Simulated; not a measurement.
**Band-structure calculation of ZnO**

System: ZnO (12 atoms in the cell).
Method: DFT LDA, scalar-relativistic, plane waves, PAW, no spin polarisation.

The structure was made by a generator, so it may or may not be a known phase. Figures and captions count atoms from 1; the log counts them from 0 in places.

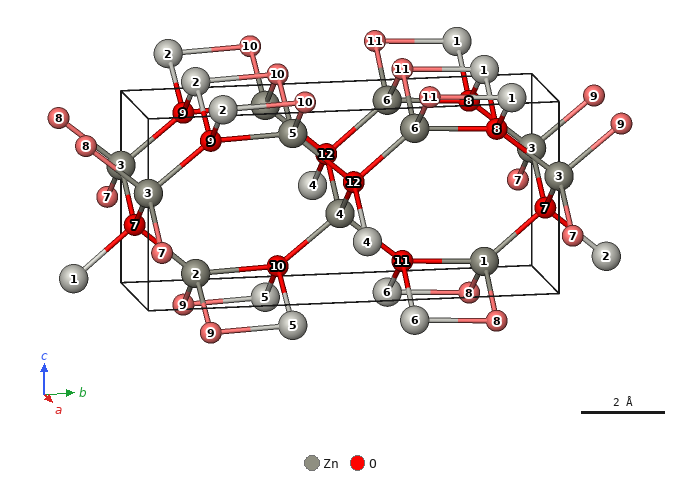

The structure as given in the input (ball-and-stick view of the cell of the calculation, seen slightly off an axis; neighbours outside the cell are drawn fainter; atoms are numbered from 1 in the order of the input). An atom can appear more than once, as a periodic image. Near neighbours in the periodic cell (some may lie outside the picture): Zn has 4 O at 1.97 to 2.03 Å; O has 4 Zn at 1.97 to 2.03 Å.

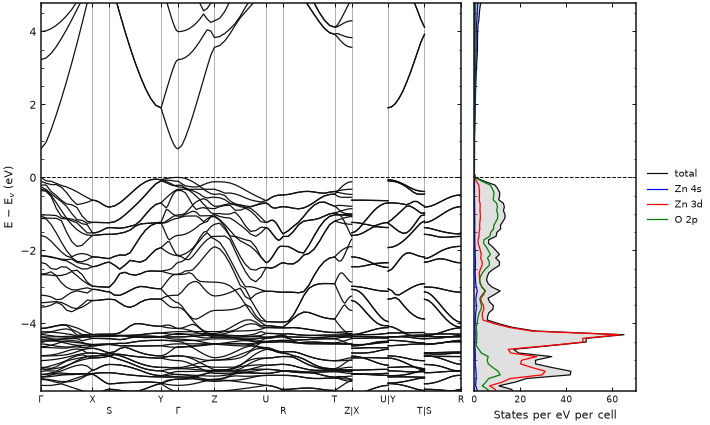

Band structure along Γ–X–S–Y–Γ–Z–U–R–T–Z|X–U|Y–T|S–R and density of states (projected on Löwdin-orthogonalised atomic shells), with energies from the valence-band top. There is a gap of 0.78 eV on this path, direct, at Γ.

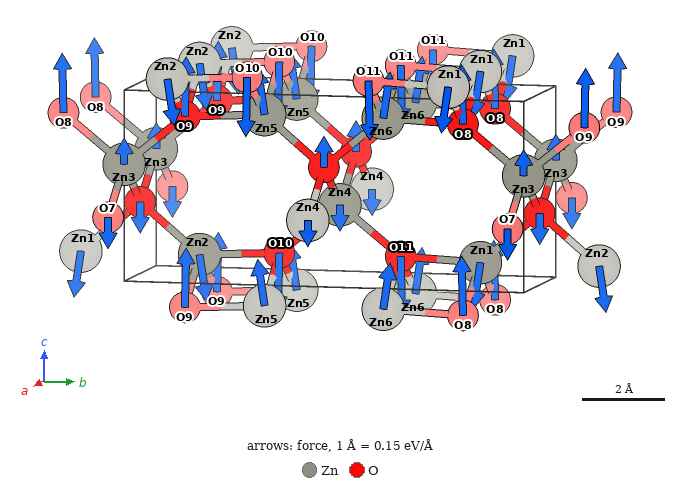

Forces on the atoms as blue arrows (ball-and-stick view of the cell of the calculation, seen slightly off an axis; neighbours outside the cell are drawn fainter; atoms are numbered from 1 in the order of the input). The largest act on O8, O9, O10, O11 (0.22 eV/Å); Zn1, Zn2, Zn5, Zn6 (0.18 eV/Å); O7, O12 (0.12 eV/Å); Zn3, Zn4 (0.10 eV/Å). The geometry is not a stationary point of this energy.

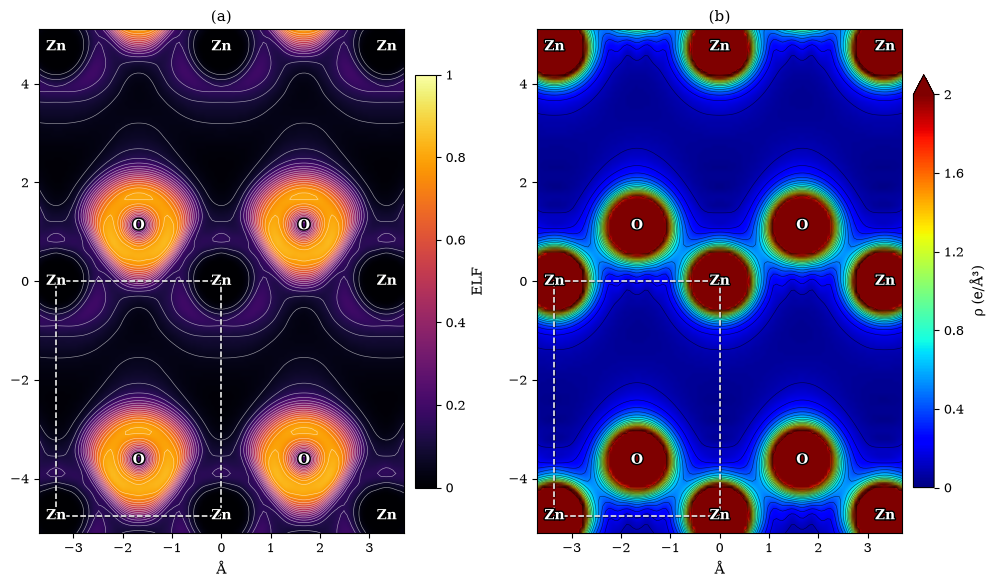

(a) ELF; (b) valence electron density on the (010) plane of the conventional cell. Atoms in the plane: Zn and O. Zn–O (2.02 Å): ρ is about 0.55 e/Å³ halfway; the ELF is about 0.25 at the midpoint. Away from the nuclei the density in this plane falls to 0.02 e/Å³ at its lowest. The fields are those of the smooth PAW valence density.

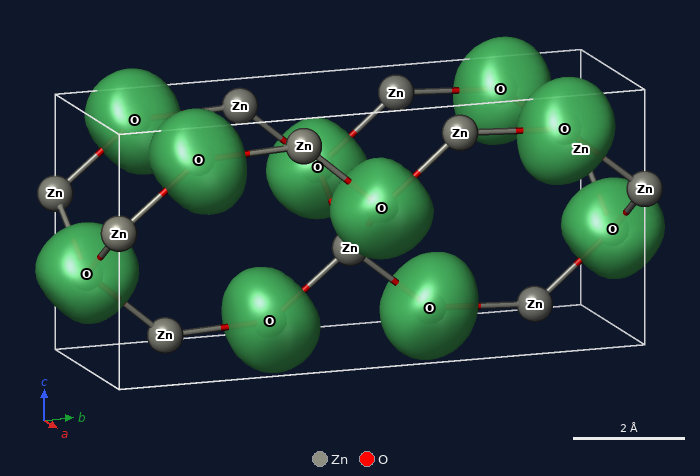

Isosurface of the ELF at 0.6 (green), seen slightly off an axis. Only the valence region is drawn (cores and ρ < 0.01 e/Å³ removed). Sticks mark near contacts. The outline is the cell set on symmetry axes. Profiles from the grid: Zn–O (1.97 Å): the ELF is about 0.25 at the midpoint. Zn–O (2.01 Å): the ELF is about 0.25 at the midpoint.

These pictures come from the run below.

## Input
```yaml
crystal:
  lattice:
    - [3.3499669, 0.0, 0.0]
    - [0.0, 10.1516797, 0.0]
    - [0.0, 0.0, 4.7518169]
  atoms:
    - { symbol: Zn, position: [0.5, 0.851468, 0.107489] }
    - { symbol: Zn, position: [0.5, 0.148532, 0.107489] }
    - { symbol: Zn, position: [0.0, 0.0, 0.611309] }
    - { symbol: Zn, position: [0.5, 0.5, 0.388691] }
    - { symbol: Zn, position: [0.0, 0.351468, 0.892511] }
    - { symbol: Zn, position: [0.0, 0.648532, 0.892511] }
    - { symbol: O, position: [0.5, 0.0, 0.374334] }
    - { symbol: O, position: [0.0, 0.848042, 0.871963] }
    - { symbol: O, position: [0.0, 0.151958, 0.871963] }
    - { symbol: O, position: [0.5, 0.348042, 0.128037] }
    - { symbol: O, position: [0.5, 0.651958, 0.128037] }
    - { symbol: O, position: [0.0, 0.5, 0.625666] }
basis:
  ecutwfc: 420
kpoints:
  mp_grid: { grid: [8, 4, 6] }
  band_path:
    path:
      - [[0.0, 0.0, 0.0], [0.5, 0.0, 0.0], [0.5, 0.5, 0.0], [0.0, 0.5, 0.0], [0.0, 0.0, 0.0], [0.0, 0.0, 0.5], [0.5, 0.0, 0.5], [0.5, 0.5, 0.5], [0.0, 0.5, 0.5], [0.0, 0.0, 0.5]]
      - [[0.5, 0.0, 0.0], [0.5, 0.0, 0.5]]
      - [[0.0, 0.5, 0.0], [0.0, 0.5, 0.5]]
      - [[0.5, 0.5, 0.0], [0.5, 0.5, 0.5]]
    npoints: 10
hamiltonian:
  xc: lda
scf:
  occupations: { method: gaussian, width: 0.02 }
  n_extra_bands: 30
output:
  forces: true
  stress: true
  eigenvalues: true
  populations: true
  dos: { projected: true, de: 0.02, nscf_kmesh: { grid: [12, 6, 9] } }
  bader: false
  write_density: true
  write_potential: true
  elf: true
  volumetric_format: npy
```

Launch command:
```bash
dft run input.yaml --threads 4 --pin off --max-ram 8192MiB --backend cpu --events-out ev --progress --plain --runs-dir out
```

## The program's output
```
scf.n_extra_bands = 30 over 54 filled bands (N_el = 108.0): the run solves 84 bands
Engine: dft, aarch64-unknown-linux-gnu
Pseudopotentials: kind: paw
Pseudopotential: Zn, paw, valence charge 12, recommended cutoff 420 eV (normal), Zn.paw
Pseudopotential: O, paw, valence charge 6, recommended cutoff 420 eV (normal), O.paw
Functional definition: SPW92
  exchange = slater_x
  correlation = pw_c
Crystal: 12 atoms, lattice volume = 161.599 Å³
Basis set: ecut = 420 eV, 3177 PW (Γ)
Bands: 84, of which v1, the nominal top of the filled ones, is band 54 counted from 1 (53 counted from 0)
Symmetry: 8 space group operations
Space group: Pmmn (ITA 59), of the structure as read, at distance tolerance 5.4e-5 Å
k-points: 60 of 192
Non-local potential: Zn, projectors of the file, l = 0: 2, l = 1: 2, l = 2: 3, l = 3: 1
Non-local potential: O, projectors of the file, l = 0: 2, l = 1: 2, l = 2: 1
PAW form: soft (Blöchl's): semilocal exchange-correlation on the pseudo side does not see the compensation charge
PAW frozen core: Zn, regenerated for the run's functional, and the local potential with it (the file was generated under x = pbe(κ = 0.804, μ = 0.2195149727645171), c = pbe(β = 0.06672455060314922))
PAW frozen core: O, regenerated for the run's functional, and the local potential with it (the file was generated under x = pbe(κ = 0.804, μ = 0.2195149727645171), c = pbe(β = 0.06672455060314922))
PAW one-centre angular grid: Zn, 590 points (default); XC on 64 Gauss nodes
PAW one-centre angular grid: O, 110 points (default); XC on 64 Gauss nodes
Initial density: superposition of atomic densities (neutral atoms: chi_scale 0, normalization atom), corrected by the library's trained network
Initial wavefunctions: pseudopotential atomic-orbital guess
Functional: x = slater, c = lda
SCF iter   1: F=—  HF=-22810.146014 eV  |F-HF|=—  |Δ(HF+E_count)|=         —  Δρ=1.81e-2  dr2=4.64e-1  ethr=1.77e-3  ⟨swp⟩=6.2  Hψ=21600  notcnv=0  defer=495
preconditioner: auto → Resta (q_TF=auto, 2.551 Å⁻¹)  ε∞=4.7  [insulator: Δε(μ)=0.583 eV  Ē_g=15.812 eV  σ=0.020 eV  W_gap=1.00  n_scr=44 (ndim 8)  ℏωp=30.4 eV  f_vac=0.124  D(μ)=0.00/eV (n_scr^D=0)  ε∞_Penn≈4.7]
SCF iter   2: F=—  HF=-22810.031392 eV  |F-HF|=—  |Δ(HF+E_count)|=   1.15e-1  Δρ=4.55e-3  dr2=1.17e-2  ethr=4.30e-4  ⟨swp⟩=3.0  Hψ=9449  notcnv=0  defer=1417
SCF iter   3: F=—  HF=-22810.027895 eV  |F-HF|=—  |Δ(HF+E_count)|=   3.50e-3  Δρ=1.85e-3  dr2=3.42e-3  ethr=1.08e-5  ⟨swp⟩=2.0  Hψ=7225  notcnv=0  defer=1417
SCF iter   4: F=—  HF=-22810.026862 eV  |F-HF|=—  |Δ(HF+E_count)|=   1.03e-3  Δρ=6.65e-4  dr2=4.35e-4  ethr=3.16e-6  ⟨swp⟩=2.8  Hψ=6925  notcnv=0  defer=1417
SCF iter   5: F=—  HF=-22810.026691 eV  |F-HF|=—  |Δ(HF+E_count)|=   1.71e-4  Δρ=1.50e-4  dr2=4.83e-5  ethr=4.03e-7  ⟨swp⟩=2.0  Hψ=6503  notcnv=0  defer=1417
SCF iter   6: F=—  HF=-22810.026702 eV  |F-HF|=—  |Δ(HF+E_count)|=   1.12e-5  Δρ=3.52e-5  dr2=3.09e-6  ethr=4.47e-8  ⟨swp⟩=2.3  Hψ=6737  notcnv=0  defer=1417
SCF iter   7: F=—  HF=-22810.026703 eV  |F-HF|=—  |Δ(HF+E_count)|=   7.45e-7  Δρ=1.85e-5  dr2=5.71e-7  ethr=2.86e-9  ⟨swp⟩=2.0  Hψ=6488  notcnv=0  defer=1417
SCF iter   8: F=—  HF=-22810.026703 eV  |F-HF|=—  |Δ(HF+E_count)|=   2.20e-7  Δρ=1.91e-5  dr2=4.12e-7  ethr=5.29e-10  ⟨swp⟩=2.0  Hψ=6806  notcnv=0  defer=1417
SCF iter   9: F=-22810.026703 eV  HF=-22810.026703 eV  |F-HF|=4.04e-8  |Δ(HF+E_count)|=   1.75e-7  Δρ=5.03e-6  dr2=3.21e-8  ethr=9.26e-11  ⟨swp⟩=13.4  Hψ=41119  notcnv=0
SCF 1 converged in 9 iterations: F = -22810.026703 eV  dr2 = 3.21e-8
  greatest PAW one-centre occupation: 0.988 electrons in one spin orbital (limit 2), on the Zn atom at site 4 (counted from 0), in its partial waves of l = 2
NSCF: frozen V_eff on 124 k-points
NSCF: frozen V_eff on 140 k-points
SCF converged after 9 iterations
Free energy (F): -22810.026703 eV
Harris-Foulkes:  -22810.026703 eV  (|F-HF|=4.04e-8)
Internal energy: -22810.026703 eV  (E = F + TS)
E sigma→0 (E₀):  -22810.026703 eV
Fermi energy:    5.511402 eV
--- Per-component energies (eV) ---
  E_band       = -12.304138
  E_kinetic    = 1821.299319
  E_local      = -13423.002971  (includes V_loc(G=0)·N_el)
  E_nonlocal   = 4029.990565
  E_hartree    = 5537.698643
  E_xc         = -1237.106815
  E_vxc        = -866.894220  (∫ρ·V_xc dr)
  E_paw        = -11443.739699  (= ΣΔE_a)
  E_vpaw       = -2649.111500  (= ΣTr[D̂ρ^β])
  E_aug_tail   = 0.012464  (compensation charges beyond the density's cutoff)
  E_ewald      = -8105.102585
  E_core_change = 9.924377  (= ΣΔE_core)
  E_smearing   = -0.000000  (= −TS)
  E_closure    = 0.000000  (closes the sum)
  Σ components = -22810.026703   (vs F -22810.026703, Δ=0.00e0)
--- Forces (eV/Å), atoms counted from 1 ---
  atom   1  Zn     0.00000000    -0.02683882    -0.17506902
  atom   2  Zn     0.00000000     0.02683882    -0.17506902
  atom   3  Zn    -0.00000000     0.00000000     0.10076947
  atom   4  Zn     0.00000000    -0.00000000    -0.10076947
  atom   5  Zn    -0.00000000    -0.02683882     0.17506902
  atom   6  Zn    -0.00000000     0.02683882     0.17506902
  atom   7  O      0.00000000    -0.00000000    -0.11934548
  atom   8  O     -0.00000000    -0.00513505     0.22466533
  atom   9  O     -0.00000000     0.00513505     0.22466533
  atom  10  O      0.00000000    -0.00513505    -0.22466533
  atom  11  O      0.00000000     0.00513505    -0.22466533
  atom  12  O     -0.00000000     0.00000000     0.11934548
  max |Σ_I F_I| component: 4.16e-17 eV/Å
--- Stress (GPa, compression-positive) ---
      -10.277908      -0.000000       0.000000
       -0.000000     -10.776195       0.000000
        0.000000       0.000000      -9.016088
  P = ⅓ Tr σ = -10.0234 GPa (-100.234 kbar)
--- Band table (eV; the first three rows and the last of 60) ---
  k-point 0: bands = ["-12.2961", "-12.0793", "-11.7367", "-11.5802", "-11.2207", "-11.1258", "-1.0791", "-0.8942", "-0.7459", "-0.5761", "-0.4126", "-0.4003", "-0.3517", "-0.3392", "-0.2836", "-0.2748", "-0.1954", "-0.1193", "-0.1093", "-0.0875", "0.1027", "0.2272", "0.2366", "0.4630", "0.4814", "0.5608", "0.6282", "0.6391", "0.6878", "0.7498", "0.7519", "0.8174", "0.8459", "0.8945", "0.9817", "0.9840", "1.5629", "1.6879", "1.8931", "2.4584", "2.4709", "2.7906", "2.9731", "2.9792", "3.5314", "4.0011", "4.0592", "4.0921", "4.7649", "4.7948", "4.8631", "4.9079", "5.0164", "5.1207", "5.9021", "8.3473", "9.1138", "10.5245", "11.0884", "11.5916", "12.6438", "12.8917", "13.2071", "13.9889", "14.6389", "15.3932", "15.7172", "15.8195", "16.0880", "16.6216", "17.6096", "17.9608", "18.1111", "18.3485", "18.4862", "18.6078", "18.6984", "18.7976", "19.4200", "19.8383", "20.7597", "21.3938", "21.6187", "22.7175"]
  k-point 1: bands = ["-12.2535", "-12.0572", "-11.7317", "-11.6259", "-11.2410", "-11.1267", "-1.0657", "-0.8639", "-0.7679", "-0.5503", "-0.4001", "-0.3728", "-0.3708", "-0.3423", "-0.3150", "-0.2936", "-0.1964", "-0.1319", "-0.0948", "-0.0321", "0.0197", "0.1739", "0.2012", "0.4889", "0.4926", "0.4998", "0.5612", "0.6537", "0.6689", "0.7612", "0.7685", "0.7999", "0.8260", "0.8946", "0.9257", "1.0804", "1.2800", "1.3086", "2.2276", "2.5333", "2.5413", "2.8880", "3.0375", "3.1198", "3.6321", "4.0624", "4.1671", "4.2884", "4.4798", "4.7443", "4.7749", "4.7952", "4.8684", "5.0394", "6.5895", "8.5107", "9.2127", "10.3027", "11.1078", "11.6232", "12.3363", "12.5334", "13.0112", "13.9654", "14.7234", "15.4349", "15.7657", "15.9633", "16.5892", "17.0683", "17.4974", "17.9618", "17.9828", "18.2363", "18.3164", "18.3415", "18.5002", "18.5307", "18.9730", "20.6017", "20.7369", "21.7348", "22.0887", "22.6012"]
  k-point 2: bands = ["-12.1401", "-12.0104", "-11.7442", "-11.7216", "-11.2860", "-11.1288", "-1.0200", "-0.8309", "-0.7863", "-0.4769", "-0.4345", "-0.4087", "-0.3898", "-0.3130", "-0.2906", "-0.2782", "-0.1860", "-0.1562", "-0.1381", "-0.0616", "0.0168", "0.0648", "0.1290", "0.3024", "0.5131", "0.5374", "0.5623", "0.6123", "0.6680", "0.7299", "0.7853", "0.7975", "0.8240", "0.8386", "0.8957", "0.9284", "0.9442", "1.3233", "2.1261", "2.2672", "2.8851", "3.2820", "3.4777", "3.5775", "3.8814", "3.9109", "4.0683", "4.2903", "4.4263", "4.5299", "4.6152", "4.7958", "4.8250", "4.9075", "7.6925", "8.9608", "9.5486", "9.7567", "10.6742", "11.2684", "11.9545", "12.0755", "13.3314", "13.6772", "14.8235", "15.6194", "16.2243", "16.3803", "16.7479", "17.3290", "17.6578", "17.7039", "17.8673", "17.9364", "18.0773", "18.2348", "18.3383", "18.3536", "18.7511", "19.8266", "21.0522", "21.5952", "21.7261", "22.4095"]
  k-point 59: bands = ["-11.8061", "-11.8061", "-11.3888", "-11.3888", "-11.2334", "-11.2334", "-0.7335", "-0.7335", "-0.6887", "-0.6887", "-0.3024", "-0.3024", "-0.1827", "-0.1827", "-0.1791", "-0.1791", "0.0002", "0.0002", "0.2133", "0.2133", "0.3109", "0.3109", "0.3370", "0.3370", "0.6178", "0.6178", "0.6554", "0.6554", "0.7547", "0.7547", "0.7929", "0.7929", "0.8276", "0.8276", "0.9989", "0.9989", "1.0186", "1.0186", "1.1554", "1.1554", "1.9754", "1.9754", "2.7801", "2.7801", "3.2318", "3.2318", "3.5041", "3.5041", "3.5721", "3.5721", "4.3194", "4.3194", "4.6407", "4.6407", "10.5131", "10.5131", "11.2824", "11.2824", "12.2710", "12.2710", "12.5853", "12.5853", "12.7604", "12.7604", "13.1970", "13.1970", "15.1118", "15.1118", "15.2628", "15.2628", "16.2126", "16.2126", "17.4824", "17.4824", "18.1159", "18.1159", "19.0217", "19.0217", "20.5344", "20.5344", "21.2029", "21.2029", "21.8418", "21.8418"]
--- Löwdin populations: 12 sites ---
  site symbol       q [e]
     0     Zn     10.6123
     1     Zn     10.6123
     2     Zn     10.5865
     3     Zn     10.5865
     4     Zn     10.6123
     5     Zn     10.6123
     6      O      7.1913
     7      O      7.2254
     8      O      7.2254
     9      O      7.2254
    10      O      7.2254
    11      O      7.1913
  spilling = 0.010123 (of n_electrons = 108.000000)
```

## File populations.tsv
```
# site	symbol	l	j	q
# orbitals = lowdin
# n_electrons = 108.000000
# spilling = 0.010123
0	Zn	0_4S	-	0.640549
0	Zn	2_3D	-	9.971795
1	Zn	0_4S	-	0.640549
1	Zn	2_3D	-	9.971795
2	Zn	0_4S	-	0.611533
2	Zn	2_3D	-	9.975017
3	Zn	0_4S	-	0.611533
3	Zn	2_3D	-	9.975017
4	Zn	0_4S	-	0.640549
4	Zn	2_3D	-	9.971795
5	Zn	0_4S	-	0.640549
5	Zn	2_3D	-	9.971795
6	O	0_2S	-	1.865163
6	O	1_2P	-	5.326140
7	O	0_2S	-	1.877622
7	O	1_2P	-	5.347774
8	O	0_2S	-	1.877622
8	O	1_2P	-	5.347774
9	O	0_2S	-	1.877622
9	O	1_2P	-	5.347774
10	O	0_2S	-	1.877622
10	O	1_2P	-	5.347774
11	O	0_2S	-	1.865163
11	O	1_2P	-	5.326140
```

## Summary

```csv
quantity,value
outcome,converged
space group (tolerance 0.01 Å),Pmmn (59)
electrons treated,108
free energy,−22810.0267 eV
Fermi energy,5.511 eV
gap on the k-point mesh,0.78 eV
gap on the band path,0.78 eV
pressure,−10.02 GPa
largest force (length of the vector),0.225 eV/Å
hardware,"4 threads of Arm Neoverse V1, 24 GiB of memory available, shared host"
wall time,64 s (CPU time 4.2 min)
peak memory,1.4 GiB
```

## Remarks

The cell is under a tension of 10.0 GPa at this level, so it is not at its equilibrium volume.
